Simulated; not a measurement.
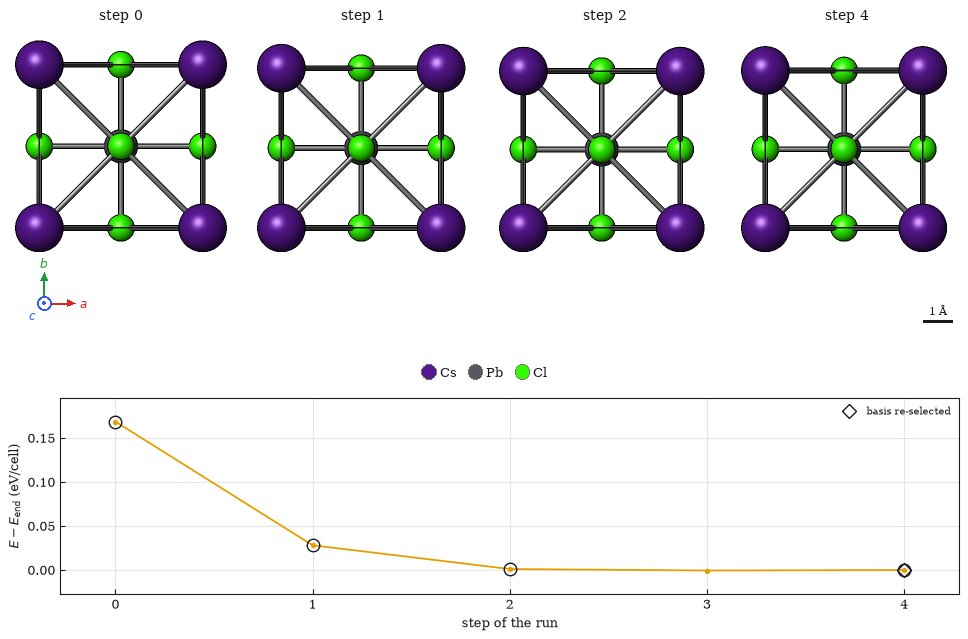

Frames of a relaxation of solid CsPbCl₃ (built on the cubic perovskite type), marked on the history of the run. The picture is a ball-and-stick view of the cell of the calculation, seen along the c axis.

All numbers below come from DFT, LDA, plane waves, PAW.

The input:
```yaml
crystal:
  lattice:
    - [5.7331733935, 0.0, 0.0]
    - [0.0, 5.7331733935, 0.0]
    - [0.0, 0.0, 5.7331733935]
  atoms:
    - { symbol: Cs, position: [0.0, 0.0, 0.0] }
    - { symbol: Pb, position: [0.5, 0.5, 0.5] }
    - { symbol: Cl, position: [0.5, 0.5, 0.0] }
    - { symbol: Cl, position: [0.5, 0.0, 0.5] }
    - { symbol: Cl, position: [0.0, 0.5, 0.5] }
kpoints:
  mp_grid: { grid: [4, 4, 4] }
hamiltonian:
  xc: lda
scf:
  occupations: { method: fermi_dirac, width: 0.02 }
relax:
  f_tol: 0.005
  cell: {}
```

Launched with:
```bash
dft run input.yaml --threads 4 --pin off --max-ram 7372MiB --backend cpu --events-out ev --progress --plain --runs-dir out
```

Describe the path.

The energy falls by 0.169 eV per cell of the calculation in 3 accepted moves (4 points after the start). All forces vanish by symmetry, so only the cell relaxes. The pressure goes from −2.49 to −0.03 GPa. The SCF was repeated once at an unchanged geometry on a basis and grid sized afresh for the cell, which shifted the energy by 0.5 meV per cell of the calculation at most. The atoms keep their places relative to the cell (all moves are under 0.005 Å). Cell: a = b = c 5.733 → 5.530 Å (−3.5 %). Volume −10.3 %. Some distances before and after: Cs1–Cl3 4.054 → 3.910 Å, Pb2–Cl3 2.867 → 2.765 Å. The space group stays Pm-3m (No. 221). The run took 3 s on 4 threads of Intel(R) Xeon(R) 6975P-C (Granite Rapids), with other jobs on the host, peak memory 0.55 GiB. Energy changes below include the shifts from bases selected anew. From step 0 to 1: volume −6.4 %, energy −0.141 eV per cell of the calculation. From step 1 to 2: volume −5.3 %, energy −27.0 meV per cell of the calculation. From step 2 to 4: volume +1.1 %, energy −1.1 meV per cell of the calculation.

```
step  E − E(0), meV/atom  pressure, GPa  volume, Å³/atom                      note
   0                0.00          -2.49           37.689                          
   1              -28.11          -1.16           35.292                          
   2              -33.51           0.32           33.437                          
   3              -33.84          -0.03           33.818                          
   4              -33.74          -0.03           33.818  same geometry, new basis
```
